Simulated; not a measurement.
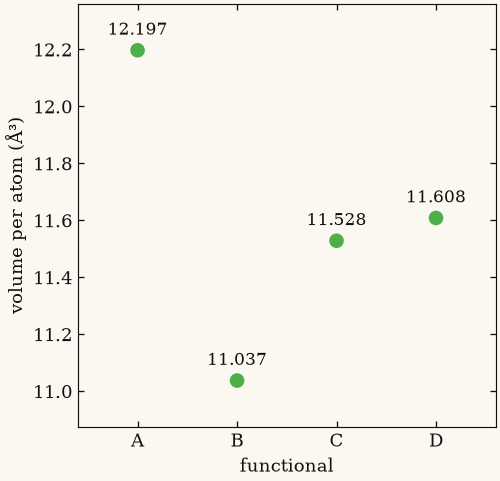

The figure shows the volume per atom by functional for ZnF₂. The labels are replaced by letters. In alphabetical order the cases are: LDA; PBE; PBEsol; r2SCAN.

Computed with an electronic-structure code: relaxed lattice of one prototype by several density functionals, zero stress, symmetry kept, spin-unpolarised plane waves.

- prototype: rutile
- atoms in cell: 6
- periodic directions: 3

Which letter stands for which functional?

Answer. A: PBE (12.2 Å³); B: LDA (11.0 Å³); C: r2SCAN (11.5 Å³); D: PBEsol (11.6 Å³).

Run times: 4 timed runs behind this (inputs of 6 atoms) needed 12 to 33 s of wall time each, on 4 threads of AMD EPYC 7R43 (Zen 3). The hosts were shared, and the program was a development build.
